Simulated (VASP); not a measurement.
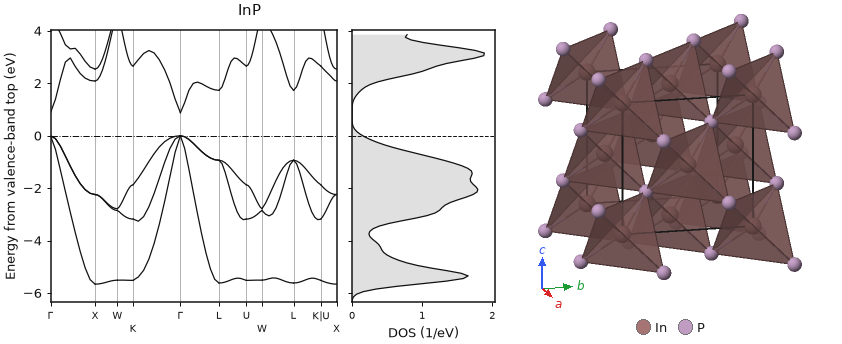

Band structure and density of states, beside the structure. Energies are counted from the top of the valence band. The DOS curve is built from the levels of the k mesh with Gaussians 0.55 eV wide, which also blur the band edges; ripples of that width can come from the mesh.

System: zincblende InP, space group F-43m, 2 atoms in the primitive cell.

```cif
data_structure
_symmetry_space_group_name_H-M 'F-43m'
_symmetry_Int_Tables_number 216
_cell_length_a 5.9587
_cell_length_b 5.9587
_cell_length_c 5.9587
_cell_angle_alpha 90.000
_cell_angle_beta 90.000
_cell_angle_gamma 90.000
_cell_volume 211.57
loop_
_atom_site_label
_atom_site_type_symbol
_atom_site_symmetry_multiplicity
_atom_site_Wyckoff_symbol
_atom_site_fract_x
_atom_site_fract_y
_atom_site_fract_z
_atom_site_occupancy
In1 In 4 a 0.00000 0.00000 0.00000 1
P1 P 4 d 0.25000 0.25000 0.75000 1
```

Computed with VASP: r2SCAN, VASP PAW PBE potentials, release 64 (In_d, P), no spin polarisation, no spin-orbit coupling, 10×10×10 k mesh, 520 eV cutoff.

> Read off the fundamental gap and say whether it is direct.

The bands leave a gap. The gap along this path is 0.88 eV and direct: both edges lie at Γ.

The PAW data sets were made with another functional. Spin-orbit coupling is left out, which matters for In. LDA, GGA and most meta-GGA functionals understate gaps. The cell was built from a pattern and not relaxed, so its bond lengths can be off.

Run time: the r2SCAN band structure behind this (2 atoms in its input) took 89 s of wall time on one MPI rank of Intel Xeon 6975P-C (Granite Rapids). Command: `mpirun -np 1 vasp_std > vasp.out`. The host was shared with other jobs, which can slow a run.
